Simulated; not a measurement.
System: P, space group P6_3/mmc (No. 194).

Starting cell:
```xyz
4
Lattice="2.6397 0.0000 0.0000 -1.3198 2.2860 0.0000 0.0000 0.0000 9.9170" Properties=species:S:1:pos:R:3 pbc="T T T"
P     1.3198    2.2860    0.0000
P     1.3198    2.2860    4.9585
P     0.0000    1.5240    2.4792
P     1.3198    0.7620    7.4377
```

Input of one of the runs behind the figure:
```
crystal:
  lattice:
    - [2.6040147682, 0.0, 0.0]
    - [-1.3020073841, 2.2551429411, 0.0]
    - [0.0, 0.0, 9.7829614432]
  atoms:
    - { symbol: P, position: [1.0, 1.0, 0.0] }
    - { symbol: P, position: [1.0, 1.0, 0.5] }
    - { symbol: P, position: [0.3333333333, 0.6666666667, 0.25] }
    - { symbol: P, position: [0.6666666667, 0.3333333333, 0.75] }
hamiltonian:
  xc: rpbe
  pseudopotentials:
    kind: paw
    paw:
      P: "pseudopotentials/P.paw"
basis:
  ecutwfc: 420
  fft_grid_basis: typed
kpoints:
  mp_grid: { grid: [15, 15, 4], shift: [0, 0, 0] }
magnetization:
  spin_polarized: false
scf:
  occupations: { method: fermi_dirac, width: 0.1 }
  lower_state_search: "off"
output:
  stress: true
  write_density: true
  write_potential: true
  elf: true
  volumetric_format: npy
```

How it was computed, with an electronic-structure code: plane-wave DFT, scalar-relativistic PAW made under PBE with cores redone for the functional, no dispersion; the given relaxed cell is scaled uniformly, energy at zero smearing counts from the unscaled cell, pressure at the given Fermi-Dirac smearing is positive in compression. Level: RPBE, no spin polarisation.

wave cutoff 420 eV; smearing width 0.1 eV; k mesh 15×15×4.

V(given) is 14.96 Å³/atom.

Predict the energy change per atom and pressure against V/V(given). The V/V(given) takes the values 0.88, 0.92, 0.96, 1.00, 1.04, 1.08, 1.12.

A third-order Birch–Murnaghan fit gives V0 = 14.91 Å³/atom, B0 = 86.5 GPa and B′ = 4.0. The energy change per atom is 67.67 meV at V/V(given) 0.88 and 50.76 meV at 1.12; the lowest computed point is at V/V(given) 1.00 (0.00 meV), and no other minimum shows. The pressure falls from 13.87 GPa at V/V(given) 0.88 to −7.92 GPa at 1.12, and changes sign near 1.00.

```tsv
V/V(given)	energy change per atom (meV)	pressure (GPa)
0.88	67.67	13.87
0.92	27.17	8.20
0.96	5.76	3.57
1.00	0.00	-0.22
1.04	7.06	-3.31
1.08	24.61	-5.85
1.12	50.76	-7.92
```

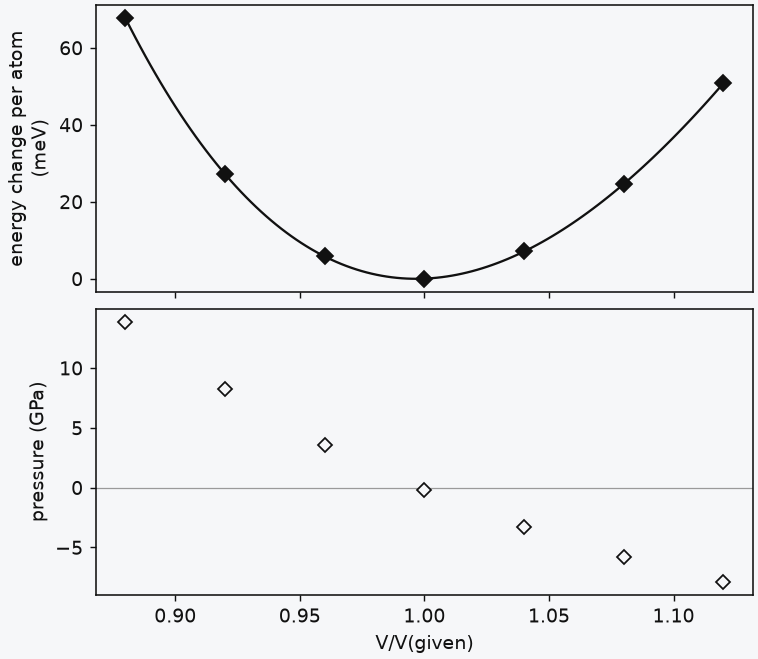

Time and hardware: 7 timed runs behind this (RPBE equation of state; inputs of 4 atoms) took 2.1 to 3.5 s of wall time each (median 2.6 s), on 2 threads of Intel Xeon Platinum 8259CL (Skylake/Cascade Lake). The hosts were shared with other jobs. The program was a development build.
